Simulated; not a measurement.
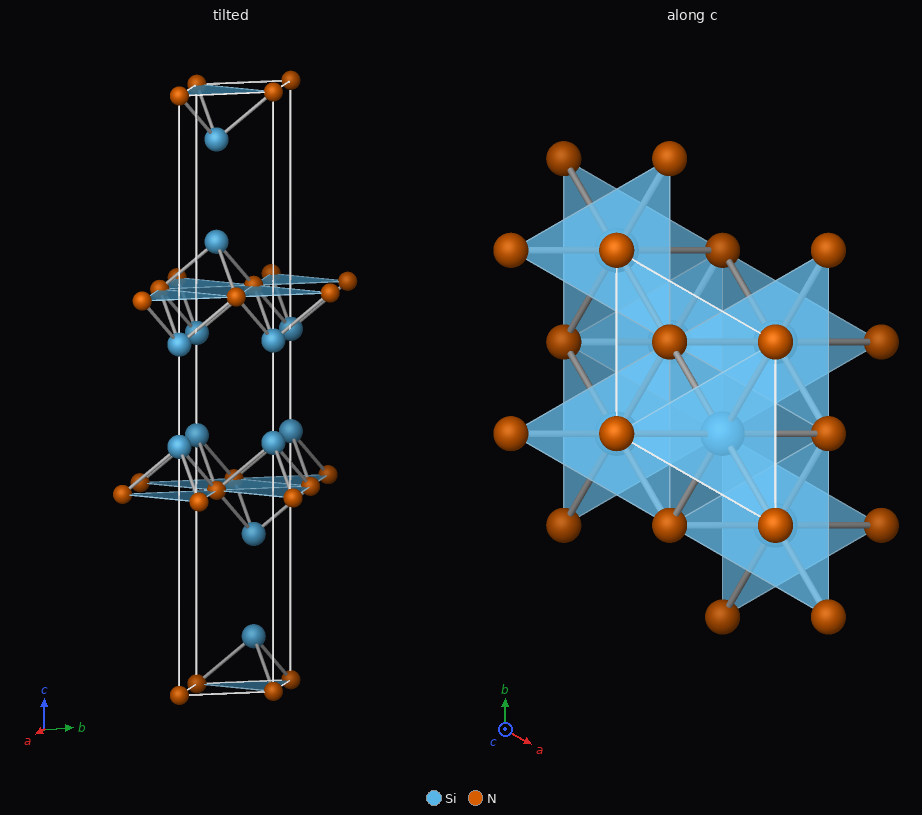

Structure drawing (polyhedral), viewed slightly off an axis and along the c axis. One conventional unit cell is framed, with atoms on its boundary repeated. A few atoms beyond the faces are included. Cell: a = 2.72 Å, b = 2.72 Å, c = 16.41 Å, α = 90.00°, β = 90.00°, γ = 120.00°.

Starting structure: a structure type filled with these elements by a generator (whether the compound takes this form wasn't checked). Earlier steps of the study may have refined or changed the cell and positions. A calculation with the program used it as input.

Explain the picture.

Formula: Si2N. Space group R-3m (No. 166), lattice rhombohedral (trigonal R). One cell contains 6 Si, 3 N, 9 atoms in all. Within bonding distance, the neighbour counts come to Si 3 and N 6.

Theory: DFT PBE, scalar-relativistic, plane waves, PAW. Numerical settings: plane waves to 420 eV, k-points about 0.15 Å⁻¹ apart, Gaussian smearing of 0.1 eV, no spin polarisation.

Metal or not?

No gap: in this calculation bands cross the Fermi level.

How are the electrons shared out in a Bader analysis?

Si +1.10 e; N -2.21 e.

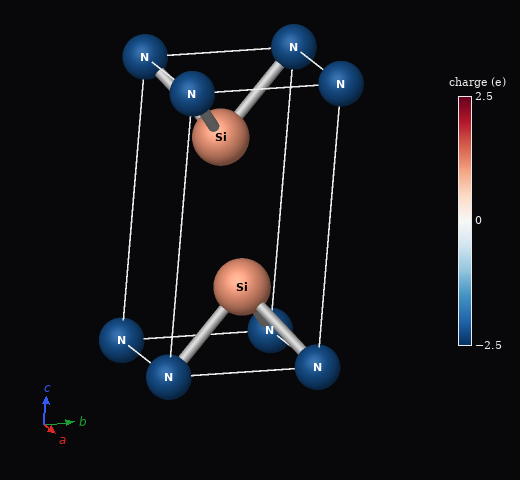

The atoms coloured by those charges. The run's cell of 3 atoms is drawn in a reduced setting, so axes and origin can differ from the first picture.

Do the forces and the stress vanish for this geometry?

Yes. All forces vanish to within 0.01 eV/Å. The pressure is 0.0 GPa, close to zero.

Cost: the PBE single point behind this (3 atoms in its input) took 61 s of wall time on one thread of Arm Neoverse V1, with a peak memory of 0.57 GiB. Launch command: `dft run input.yaml --threads 1 --pin off --max-ram 2560MiB --backend cpu --events-out ev --progress --plain --runs-dir out`. The host was shared, so the time is rough. The program was a development build.
